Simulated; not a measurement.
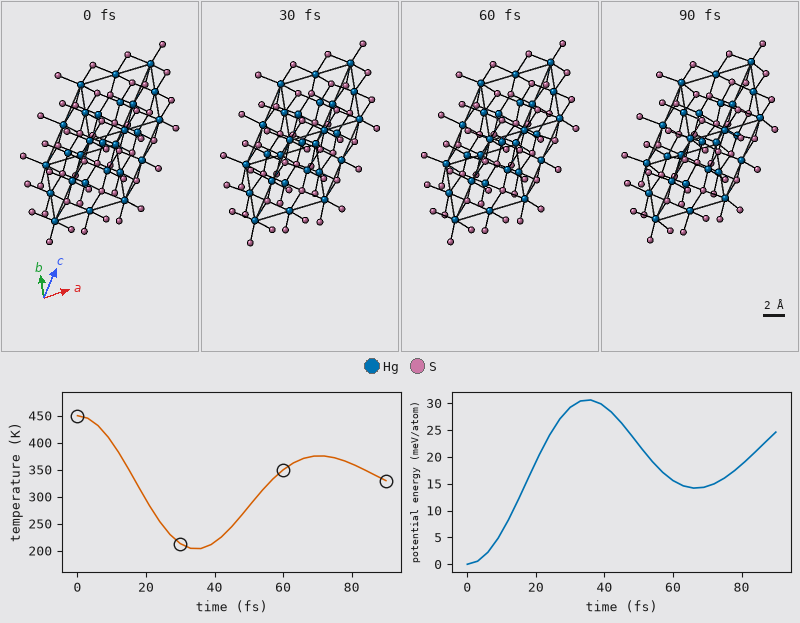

A Born-Oppenheimer molecular dynamics run of a 16-atom cell of HgS (built on the zincblende type), 90 fs long. Frames and the history of the run. A ball-and-stick model of the reduced simulation cell, seen from a free direction. Bonds to atoms that aren't drawn are left out. Lengths and directions refer to the drawn axes.

Theory: DFT, PBEsol, plane waves, PAW. Set-up: plane-wave cutoff 420 eV; k-point mesh 2 × 2 × 2; Fermi-Dirac smearing 0.039 eV; Nosé-Hoover thermostat (NVT); set temperature 450 K; time step 3 fs.

Question: What do the frames and curves show?

Answer: In the second half of the run the atoms are, in the root-mean-square, this far from where they began (common drift taken out): Hg 0.14 Å, S 0.13 Å. The run lasts only 90 fs, too short to tell vibration from diffusion. Over the second half the temperature averages 337 K (spread ±39 K). The potential energy in the second half lies on average 18.9 meV per atom above the first frame.

Cost: 3.6 min on 4 threads of Arm Neoverse N1, on a shared host, peak memory 1.5 GiB.
